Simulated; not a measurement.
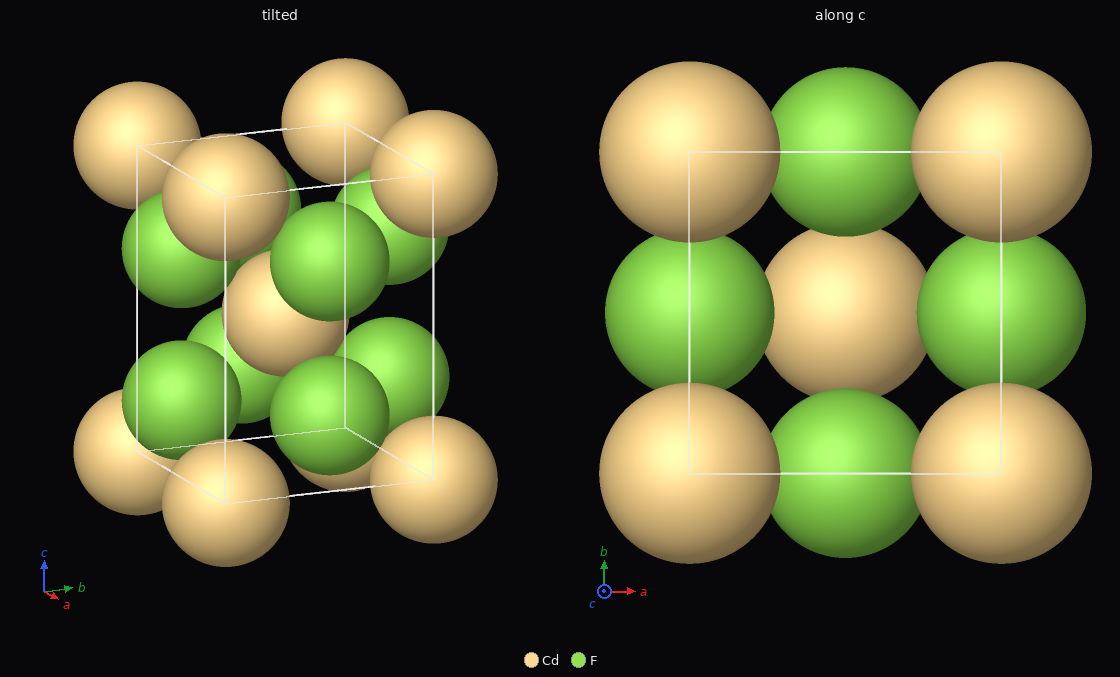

This space-filling model is shown slightly off an axis and along the c axis. One conventional unit cell is framed, with atoms on its boundary repeated.

CdF2, space group Immm (No. 71), a = 3.752 Å, b = 3.868 Å, c = 5.388 Å, α = 90.00°, β = 90.00°, γ = 90.00°. The structure comes from a structure type filled with these elements by a generator (whether the compound takes this form wasn't checked). The cell was then strained or its atoms displaced on purpose. An electronic-structure calculation with the program was run on it.

This one geometry was computed with an electronic-structure code (DFT, plane waves, PAW) at three levels of theory: r2SCAN, HSE06 and PBE. It was relaxed with r2SCAN and then strained.

Question: Which level gives the highest pressure at this volume, and what does that say about its equilibrium volume?

Answer: Highest: PBE (5.5 GPa), which points to the largest equilibrium volume. Lowest, with the smallest volume: r2SCAN (0.1 GPa). Levels within 0.5 GPa of each other can't be told apart.

Question: How does the band gap change with the level of theory?

Answer: PBE: a gap of 3.10 eV, indirect; r2SCAN: a gap of 3.79 eV, indirect; HSE06: a gap of 5.21 eV, indirect.

Question: Collect the results in a table.

Answer:
| level | cutoff (eV) | k-mesh of the run's cell | gap (eV) | pressure (GPa) |
| --- | --- | --- | --- | --- |
| r2SCAN | 500 | 8×8×8 | 3.79 | 0.1 |
| HSE06 | 420 | 6×6×6 | 5.21 | 1.8 |
| PBE | 420 | 8×8×8 | 3.10 | 5.5 |

Gaps are taken on the k-mesh, the band path or extra points of each run.

Wall-clock times with 3 atoms in the input: PBE single point, 2.4 s; r2SCAN single point, 5.1 s; HSE06 single point, 51 s. They ran on 4 threads of Arm Neoverse N1. Launch command: `dft run input.yaml --threads 4 --pin off --max-ram 3686MiB --backend cpu --events-out ev --progress --plain --runs-dir out`. This isn't a like-for-like benchmark. The hosts were shared, so the times are rough. The program was a development build.
